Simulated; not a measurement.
# Single-point calculation of W

- system: W (Fm-3m, 1 atom in the cell)
- method: DFT, RPBE, plane waves (420 eV) with PAW, scalar-relativistic, no spin polarisation

It belongs to a series of runs on one base structure; here: volume × 1.12. Figures and captions count atoms from 1; the log counts them from 0 in places.

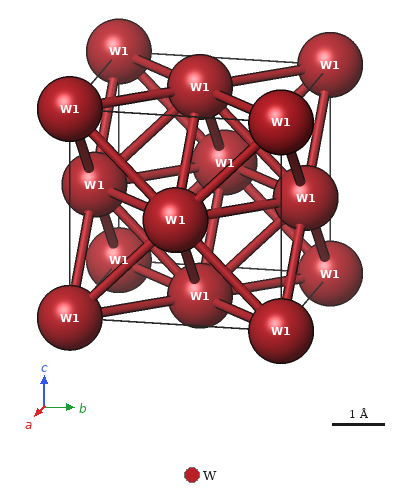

**Figure 1.** The input geometry (ball-and-stick view of the cell 4 times as large as that of the calculation, set on its symmetry axes, seen slightly off an axis; atoms are numbered from 1 in the order of the input).

**Input file**
```yaml
crystal:
  lattice:
    - [0.0, 2.1057342257, 2.1057342257]
    - [2.1057342257, 0.0, 2.1057342257]
    - [2.1057342257, 2.1057342257, 0.0]
  atoms:
    - { symbol: W, position: [0.0, 0.0, 0.0] }
hamiltonian:
  xc: rpbe
  pseudopotentials:
    kind: paw
    paw:
      W: "pseudopotentials/W.paw"
basis:
  ecutwfc: 420
  fft_grid_basis: typed
kpoints:
  mp_grid: { grid: [15, 15, 15], shift: [0, 0, 0] }
magnetization:
  spin_polarized: false
scf:
  occupations: { method: fermi_dirac, width: 0.1 }
  lower_state_search: "off"
output:
  stress: true
  write_density: true
  write_potential: true
  elf: true
  volumetric_format: npy
```

Machine: 2 threads of Arm Neoverse V1, 112 GiB of memory available, shared host.

Launched with:
```bash
dft run input.yaml --threads 2 --pin off --max-ram 5120MiB --backend cpu --events-out ev --progress --plain --runs-dir out
```

**What the program printed**
```
Engine: dft, aarch64-unknown-linux-gnu
Pseudopotentials: kind: paw
Pseudopotential: W, paw, valence charge 14, recommended cutoff 420 eV (normal), [file]
Functional definition: RPBE
  parameter kappa = 0.804
  parameter beta = 0.06672455060314922
  exchange = rpbe_x(kappa = kappa, mu = beta*pi^2/3)
  correlation = pbe_c(beta = beta)
Crystal: 1 atoms, lattice volume = 18.674 Å³
Basis set: ecut = 420 eV, 339 PW (Γ)
Bands: 11, of which v1, the nominal top of the filled ones, is band 7 counted from 1 (6 counted from 0)
Symmetry: 48 space group operations
Space group: Fm-3m (ITA 225), of the structure as read, at distance tolerance 2.7e-5 Å
k-points: 120 of 3375
Non-local potential: W, projectors of the file, l = 0: 3, l = 1: 2, l = 2: 2, l = 3: 1
PAW form: soft (Blöchl's): semilocal exchange-correlation on the pseudo side does not see the compensation charge
PAW frozen core: W, regenerated for the run's functional, and the local potential with it (the file was generated under x = pbe(κ = 0.804, μ = 0.2195149727645171), c = pbe(β = 0.06672455060314922))
PAW one-centre angular grid: W, 590 points (default); XC on 64 Gauss nodes
Initial density: superposition of atomic densities (neutral atoms: chi_scale 0, normalization atom), corrected by the library's trained network
Initial wavefunctions: pseudopotential atomic-orbital guess
Functional: x = rpbe, c = pbe(β = 0.06672455060314922)
SCF iter   1: F=—  HF=-10396.927559 eV  |F-HF|=—  |Δ(HF+E_count)|=         —  Δρ=2.19e-3  dr2=6.75e-4  ethr=1.77e-3  ⟨swp⟩=5.0  Hψ=7132  notcnv=0
preconditioner: auto → none  [metal: Δε(μ)=0.006 eV  Ē_g=7.419 eV  σ=0.100 eV  W_gap=0.02  n_scr=8 (ndim 8)  ℏωp=21.0 eV  f_vac=0.000  D(μ)=1.42/eV (n_scr^D=14)  sad-step TF]
SCF iter   2: F=—  HF=-10396.927437 eV  |F-HF|=—  |Δ(HF+E_count)|=   1.22e-4  Δρ=1.43e-3  dr2=3.27e-4  ethr=4.82e-6  ⟨swp⟩=1.8  Hψ=2582  notcnv=0
SCF iter   3: F=—  HF=-10396.927405 eV  |F-HF|=—  |Δ(HF+E_count)|=   3.23e-5  Δρ=2.00e-4  dr2=3.12e-6  ethr=2.33e-6  ⟨swp⟩=1.8  Hψ=1569  notcnv=0
SCF iter   4: F=—  HF=-10396.927402 eV  |F-HF|=—  |Δ(HF+E_count)|=   2.22e-6  Δρ=4.88e-5  dr2=2.90e-7  ethr=2.23e-8  ⟨swp⟩=2.2  Hψ=2173  notcnv=0
iter 5 did not close the SCF: its close was put off for the readings that it lacked (scf_convergence_deferred on its scf_iter line)
SCF iter   5: F=-10396.927402 eV  HF=-10396.927402 eV  |F-HF|=3.25e-8  |Δ(HF+E_count)|=   8.47e-8  Δρ=2.09e-5  dr2=4.59e-8  ethr=2.07e-9  ⟨swp⟩=2.0  Hψ=1959  notcnv=0
SCF iter   6: F=-10396.927402 eV  HF=-10396.927402 eV  |F-HF|=1.23e-9  |Δ(HF+E_count)|=   1.69e-8  Δρ=4.11e-6  dr2=1.83e-9  ethr=3.28e-10  ⟨swp⟩=5.1  Hψ=6935  notcnv=0
SCF 1 converged in 6 iterations: F = -10396.927402 eV  dr2 = 1.83e-9
  greatest PAW one-centre occupation: 0.999 electrons in one spin orbital (limit 2), on the W atom at site 0 (counted from 0), in its partial waves of l = 0
```

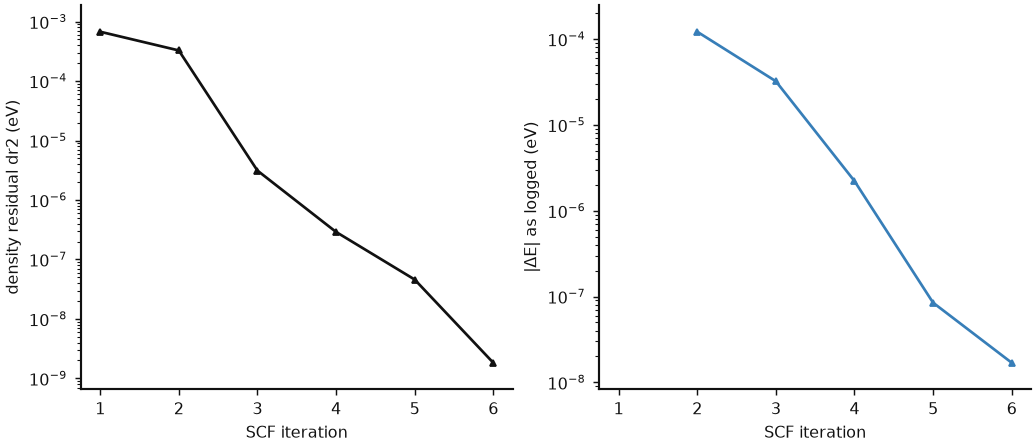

**Figure 2.** Convergence of the self-consistent field: density residual dr2 and size of the energy change against the SCF iteration. The residual falls at every step.

```
SCF converged after 6 iterations
Free energy (F): -10396.927402 eV
Harris-Foulkes:  -10396.927402 eV  (|F-HF|=1.23e-9)
Internal energy: -10396.881734 eV  (E = F + TS)
E sigma→0 (E₀):  -10396.904568 eV
Entropy (-TS):   -0.045668 eV (-45.668 meV/atom)
Fermi energy:    18.428487 eV
--- Per-component energies (eV) ---
  E_band       = -132.568482
  E_kinetic    = 443.581929
  E_local      = -712.135092  (includes V_loc(G=0)·N_el)
  E_nonlocal   = -0.515299
  E_hartree    = 247.701970
  E_xc         = -264.774821
  E_vxc        = -235.304481  (∫ρ·V_xc dr)
  E_paw        = -8574.441999  (= ΣΔE_a)
  E_vpaw       = -123.600551  (= ΣTr[D̂ρ^β])
  E_aug_tail   = -0.000059  (compensation charges beyond the density's cutoff)
  E_ewald      = -1536.280787
  E_core_change = -0.017574  (= ΣΔE_core)
  E_smearing   = -0.045668  (= −TS)
  E_closure    = 0.000000  (closes the sum)
  Σ components = -10396.927402   (vs F -10396.927402, Δ=0.00e0)
--- Stress (GPa, compression-positive) ---
      -24.618482       0.000000       0.000000
        0.000000     -24.618482      -0.000000
        0.000000      -0.000000     -24.618482
  P = ⅓ Tr σ = -24.6185 GPa (-246.185 kbar)
--- Band table (eV; the first three rows and the last of 120) ---
  k-point 0: bands = ["-55.4857", "-19.2866", "-19.2866", "-19.2866", "10.0903", "17.9699", "17.9699", "17.9699", "20.5731", "20.5731", "30.9501"]
  k-point 1: bands = ["-55.4832", "-19.3197", "-19.2910", "-19.2910", "10.2581", "17.8460", "18.0471", "18.0471", "20.5099", "20.5099", "31.2767"]
  k-point 2: bands = ["-55.4761", "-19.4127", "-19.3035", "-19.3035", "10.7401", "17.5395", "18.2334", "18.2334", "20.3913", "20.3913", "32.0987"]
  k-point 119: bands = ["-55.4084", "-19.7865", "-19.7534", "-19.5542", "15.2737", "16.3239", "16.8874", "19.6143", "23.0516", "26.4694", "27.6494"]
```

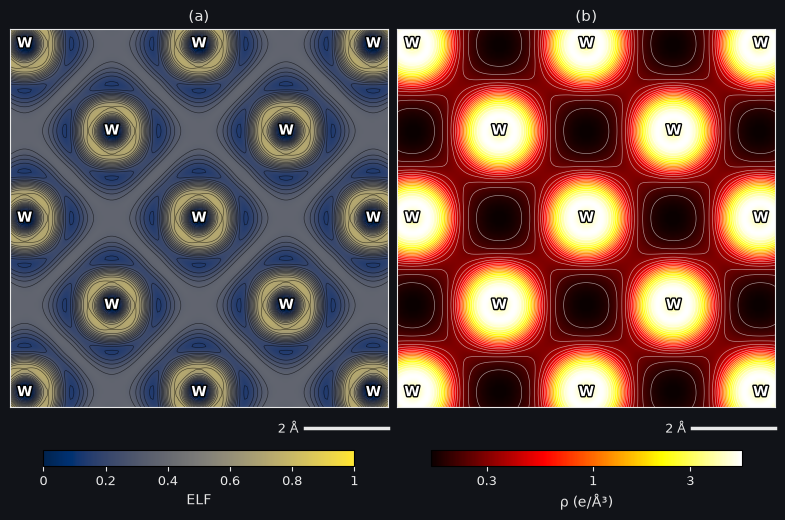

**Figure 3.** (a) electron localisation function; (b) valence pseudo-density on the (001) plane of the conventional cell. The section cuts through W sites. W–W (2.98 Å): ρ is about 0.3 e/Å³ halfway; the ELF is about 0.40 at the midpoint, as expected for metallic bonding. Away from the nuclei the density in this plane falls to 0.16 e/Å³ at its lowest. The strong features right at W lie inside the PAW spheres (semicore, d or f shells) and say nothing about bonding. The fields are those of the smooth PAW valence density.

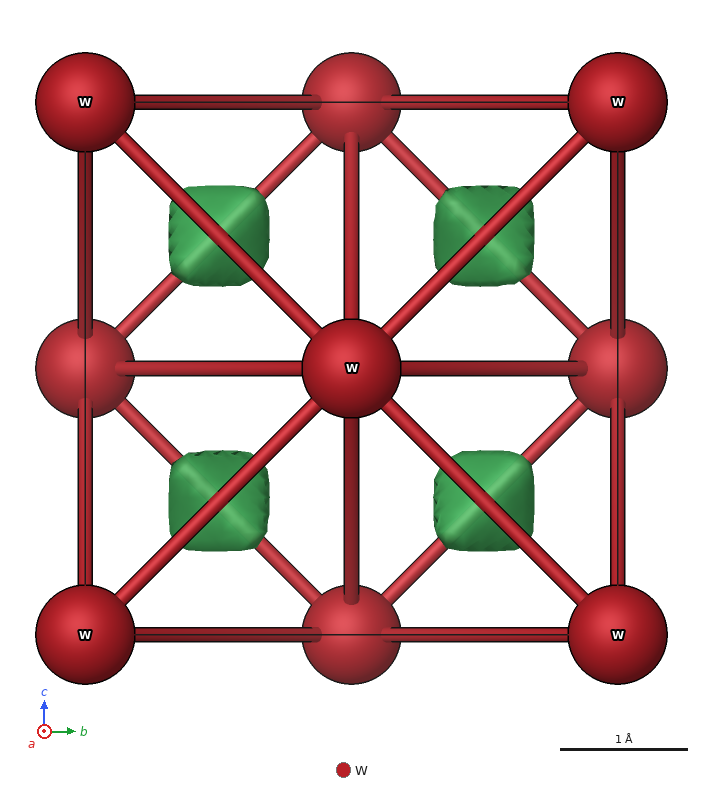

**Figure 4.** Isosurface of the ELF at 0.5 (green), seen along the a axis. Only the valence region is drawn (cores and ρ < 0.01 e/Å³ removed). Sticks mark near contacts. The outline is the cell set on symmetry axes. Values along the shortest contacts: W–W (2.98 Å): the ELF is about 0.40 at the midpoint (metallic bonding.

**Summary**

| quantity | value |
| --- | --- |
| outcome | converged |
| space group (tolerance 0.01 Å) | Fm-3m (225) |
| electrons treated | 14 |
| free energy | −10396.9274 eV |
| Fermi energy | 18.428 eV |
| pressure | −24.62 GPa |
| wall time | 1.4 s (CPU time 2.5 s) |
| peak memory | 0.28 GiB |

**Remarks**

Spin–orbit coupling is left out, which matters for W. The cell is under a tension of 25 GPa at this level, so it is not at its equilibrium volume.
